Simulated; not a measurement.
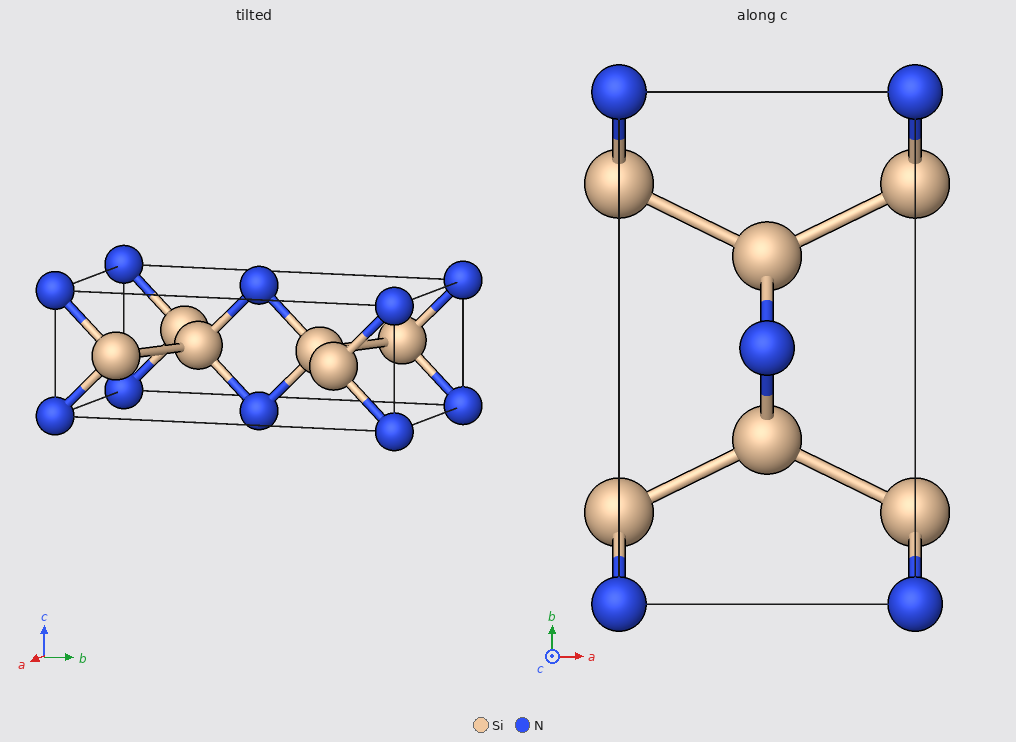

The figure gives a ball-and-stick picture of the atoms, viewed slightly off an axis and along the c axis. The frame is the conventional unit cell; atoms at its boundary are shown with their periodic copies. Cell: a = 4.30 Å, b = 7.43 Å, c = 2.62 Å, α = 90.00°, β = 90.00°, γ = 90.00°.

The starting point was a structure type filled with these elements by a generator (whether the compound takes this form wasn't checked). Earlier steps of the study may have refined or changed the cell and positions. It went into a calculation with the program.

Question: Caption:

Answer: The material is Si2N. The structure has Cmmm (No. 65) symmetry and a base-centred orthorhombic lattice. It has 6 atoms to the cell (4 Si, 2 N). Counting atoms within bonding range gives coordination numbers of Si 4 and N 4.

Run with DFT PBE, scalar-relativistic, plane waves, PAW and these settings: E_cut = 420 eV, k-points about 0.14 Å⁻¹ apart, Gaussian smearing of 0.1 eV, no spin polarisation.

Question: What does the calculation say: metal or gapped?

Answer: No gap: in this calculation bands cross the Fermi level.

Question: Predict the Bader charges.

Answer: Si +1.21 e; N -2.42 e.

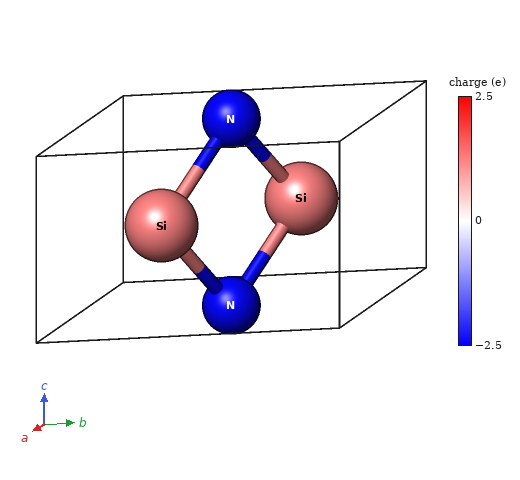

The atoms coloured by those charges. The run's cell of 3 atoms is drawn, so axes and origin can differ from the first picture.

Question: Does this geometry sit at a stationary point of the energy?

Answer: Yes. All forces vanish to within 0.01 eV/Å. The pressure is 0.0 GPa, close to zero.

Run time: the PBE single point behind this (3 atoms in its input) took 74 s of wall time on one thread of Arm Neoverse V1, with a peak memory of 0.54 GiB. The command was `dft run input.yaml --threads 1 --pin off --max-ram 2560MiB --backend cpu --events-out ev --progress --plain --runs-dir out`. The host was shared, so the time is rough. The program was a development build.
